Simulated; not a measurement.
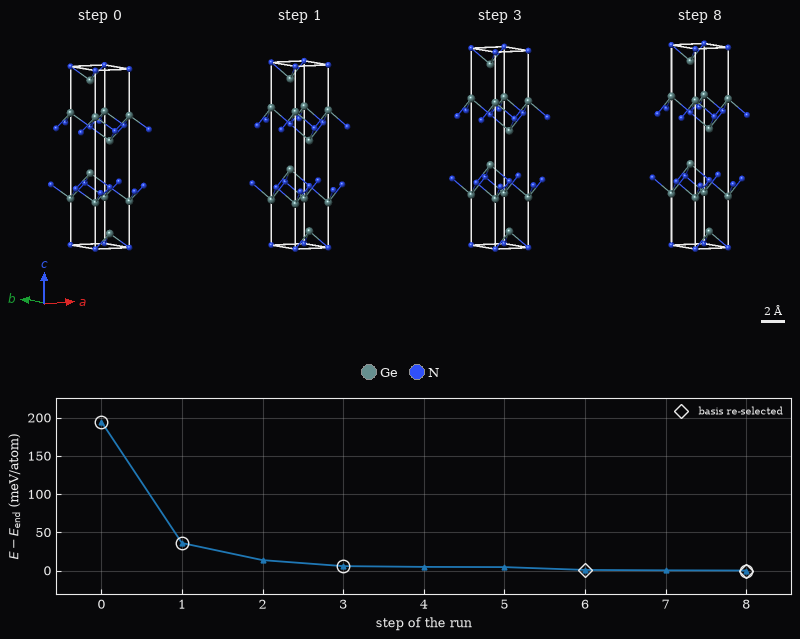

Frames of a relaxation of a crystal of Ge2N (a generated structure, set up in R-3m) (coarse preliminary run), marked on the history of the run. The picture is a ball-and-stick view of the conventional cell (3 times the calculation's cell), seen from a free direction. Lengths and directions refer to the drawn axes.

Method: DFT PBE, scalar-relativistic, plane waves, PAW. Settings: plane-wave cutoff 420 eV; k-point mesh 6 × 6 × 6; occupations gaussian; smearing width 0.1 eV; no spin polarisation; cell and atoms relaxed; force threshold 0.04 eV/Å; at most 70 steps.

> What happens along the run?

The largest moves relative to the cell, 0.058 Å, are those of Ge atoms. N stays in place. The volume changes by +4.1 %, with a = b 3.117 → 3.004 Å (−3.6 %), c 16.046 → 17.992 Å (+12.1 %). Among the contacts that change: Ge–N 2.151 → 2.216 Å. Among the angles between lasting bonds that change: Ge–N–Ge 87.2° → 94.7°, N–Ge–N 92.8° → 85.3°, Ge–N–Ge 92.8° → 85.3°. The space group stays R-3m (No. 166). The energy falls by 195 meV per atom in 6 accepted moves (8 points after the start). The largest force component goes from 2.8 to 0.0025 eV/Å. The pressure goes from 11.82 to 0.13 GPa. The SCF was repeated twice at an unchanged geometry on a basis and grid sized afresh for the cell, which shifted the energy by 3.7 meV per atom at most. Cost: 45 s on 1 thread of Intel(R) Xeon(R) Processor @ 2.50GHz (Skylake/Cascade Lake), with other jobs on the host, peak memory 0.37 GiB. Energy changes below include the shifts from bases selected anew. From step 0 to 1: Ge atoms move most (0.20 Å), volume −3.9 %, energy −159 meV per atom. From step 1 to 3: Ge atoms move most (0.14 Å), volume +8.3 %, energy −30.2 meV per atom. From step 3 to 8: Ge atoms move most (0.02 Å), energy −5.7 meV per atom.

```json
{"step": "0", "E − E(0), meV/atom": "0.00", "largest force component, eV/Å": "2.8477", "pressure, GPa": "11.82", "volume, Å³/atom": "14.999", "note": ""}
{"step": "1", "E − E(0), meV/atom": "-158.89", "largest force component, eV/Å": "0.7439", "pressure, GPa": "0.20", "volume, Å³/atom": "14.418", "note": ""}
{"step": "2", "E − E(0), meV/atom": "-181.27", "largest force component, eV/Å": "0.0728", "pressure, GPa": "-0.10", "volume, Å³/atom": "15.082", "note": ""}
{"step": "3", "E − E(0), meV/atom": "-189.13", "largest force component, eV/Å": "0.0589", "pressure, GPa": "-1.15", "volume, Å³/atom": "15.610", "note": ""}
{"step": "4", "E − E(0), meV/atom": "-190.13", "largest force component, eV/Å": "0.0030", "pressure, GPa": "-0.45", "volume, Å³/atom": "15.557", "note": ""}
{"step": "5", "E − E(0), meV/atom": "-190.41", "largest force component, eV/Å": "0.0096", "pressure, GPa": "-0.04", "volume, Å³/atom": "15.460", "note": ""}
{"step": "6", "E − E(0), meV/atom": "-194.11", "largest force component, eV/Å": "0.0147", "pressure, GPa": "0.28", "volume, Å³/atom": "15.460", "note": "same geometry, new basis"}
{"step": "7", "E − E(0), meV/atom": "-194.62", "largest force component, eV/Å": "0.0022", "pressure, GPa": "0.14", "volume, Å³/atom": "15.618", "note": ""}
{"step": "8", "E − E(0), meV/atom": "-194.86", "largest force component, eV/Å": "0.0025", "pressure, GPa": "0.13", "volume, Å³/atom": "15.618", "note": "same geometry, new basis"}
```
